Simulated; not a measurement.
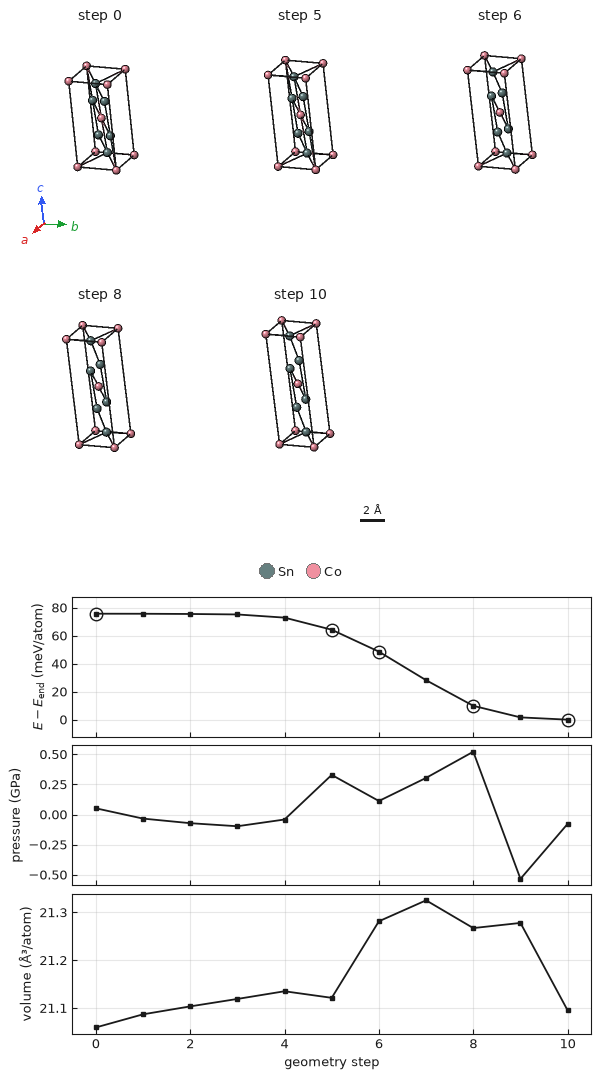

Frames of a relaxation of a crystal of CoSn3 (built on the BiF3 (D0 type), marked on the history of the run. A ball-and-stick model of the reduced cell, seen from a free direction. Lengths and directions refer to the drawn axes.

Case: antiferromagnetic, doubled cell, propagation vector (0, 0, 1/2).

These are results of DFT PBEsol, scalar-relativistic, plane waves, PAW, not measurements. Set-up: plane-wave cutoff 420 eV; k-point mesh 10 × 10 × 5; occupations gaussian; smearing width 0.1 eV; collinear spin; cell and atoms relaxed; force threshold 0.01 eV/Å; at most 60 steps.

### Describe the path.

The run was cut off at its time limit before it had confirmed the relaxation, so the last structure need not be the relaxed one. The largest moves relative to the cell, 0.41 Å, are those of Sn atoms. Co stays in place. The volume changes by +0.2 %, with a = b 4.920 → 4.390 Å (−10.8 %), c 8.523 → 10.423 Å (+22.3 %), α 73.2° → 77.8°, β 73.2° → 77.8°. Near-neighbour distances that change, for instance: Co–Sn 3.013 → 4.199 Å, Sn–Sn 3.479 → 3.059 Å, Sn–Sn 3.013 → 3.384 Å, Co–Sn 3.013 → 2.675 Å. Bonds break, among them: Co–Sn (3.01 → 4.20 Å). The space group (tolerance 0.01 Å) goes from Fm-3m (No. 225) to R-3m (No. 166). Over 10 geometry steps the energy falls by 75.7 meV per atom. Largest force component: 0.00067 eV/Å at the start, 0.051 eV/Å at the end. Pressure: 0.05 GPa at the start and −0.08 GPa at the end. From step 0 to 5: Sn atoms move most (0.14 Å), volume +0.3 %, energy −11.4 meV per atom. From step 5 to 6: Sn atoms move most (0.05 Å), volume +0.8 %, energy −15.7 meV per atom. From step 6 to 8: Sn atoms move most (0.14 Å), energy −38.7 meV per atom. From step 8 to 10: Sn atoms move most (0.04 Å), volume −0.8 %, energy −9.9 meV per atom.

| step | E − E(0), meV/atom | largest force component, eV/Å | pressure, GPa | volume, Å³/atom |
| --- | --- | --- | --- | --- |
| 0 | 0.00 | 0.0007 | 0.05 | 21.059 |
| 1 | -0.04 | 0.0144 | -0.03 | 21.087 |
| 2 | -0.20 | 0.0276 | -0.07 | 21.104 |
| 3 | -0.54 | 0.0403 | -0.10 | 21.119 |
| 4 | -2.80 | 0.0544 | -0.04 | 21.135 |
| 5 | -11.44 | 0.0216 | 0.33 | 21.121 |
| 6 | -27.11 | 0.1155 | 0.11 | 21.281 |
| 7 | -47.50 | 0.0781 | 0.30 | 21.325 |
| 8 | -65.80 | 0.0172 | 0.52 | 21.267 |
| 9 | -74.06 | 0.0970 | -0.53 | 21.278 |
| 10 | -75.69 | 0.0508 | -0.08 | 21.095 |

Timing: the PBEsol cell relaxation behind this (8 atoms in its input) was stopped at its time limit after 11 min of wall time on one thread of Intel Xeon Platinum 8259CL (Skylake/Cascade Lake), with a peak memory of 1.1 GiB. The command was `dft run input.yaml --threads 1 --pin off --max-ram 2560MiB --backend cpu --events-out ev --progress --plain --runs-dir out`. The host was shared with other jobs. The program was a development build.
